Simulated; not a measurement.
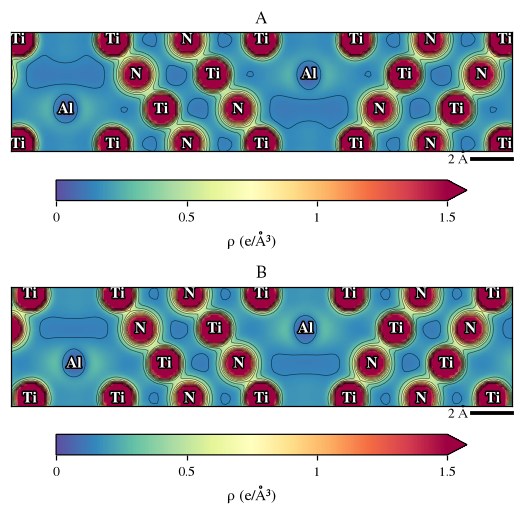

Ti$_{4}$AlN$_{3}$. The valence charge density (pseudo) of two cells that differ in size and shape, on the (110) plane of each (indices in the axes of the calculation cell), at one length scale and on one colour scale: A has 11.7 Å³ an atom and B 11.1.

Theory: DFT, PBE, plane-wave PAW, default files, scalar-relativistic, frozen cores.

Core electrons are frozen (PAW), and the valence fields are smoothed inside the atomic spheres.

The larger cell:

```
CELL_PARAMETERS angstrom
2.99100 0.00000 0.00000
-1.49550 2.59028 0.00000
0.00000 0.00000 24.09788
ATOMIC_POSITIONS crystal
Ti 0.00000 0.00000 0.15280
Ti 0.00000 0.00000 0.65280
Ti 0.00000 0.00000 0.34720
Ti 0.00000 0.00000 0.84720
Ti 0.33333 0.66667 0.05333
Ti 0.66667 0.33333 0.55333
Ti 0.33333 0.66667 0.44667
Ti 0.66667 0.33333 0.94667
Al 0.33333 0.66667 0.25000
Al 0.66667 0.33333 0.75000
N 0.00000 0.00000 0.00000
N 0.00000 0.00000 0.50000
N 0.66667 0.33333 0.10468
N 0.33333 0.66667 0.60468
N 0.66667 0.33333 0.39532
N 0.33333 0.66667 0.89532
```

The smaller cell: a = 2.991 Å, b = 2.991 Å, c = 22.928 Å, α = 90.00°, β = 90.00°, γ = 120.00°.

> What changes from the larger cell to the smaller?

From the larger cell to the smaller, Ti–Al goes from 2.91 to 2.78 Å, and the density at its midpoint from 0.19 to 0.23 e/Å³; Ti–N goes from 2.08 to 2.06 Å; the pressure goes from −4.3 to 5 GPa.

Run times: of two timed runs behind this (inputs of 16 atoms), the shorter took 11 s of wall time and the longer 16 s, on 4 threads of AMD EPYC 9R45 (Zen 5). Launch command: `dft run input.yaml --threads 4 --pin off --max-ram 8192MiB --backend cpu --events-out ev --progress --plain --runs-dir out`. The hosts were shared, so the times are rough. The program was a development build.
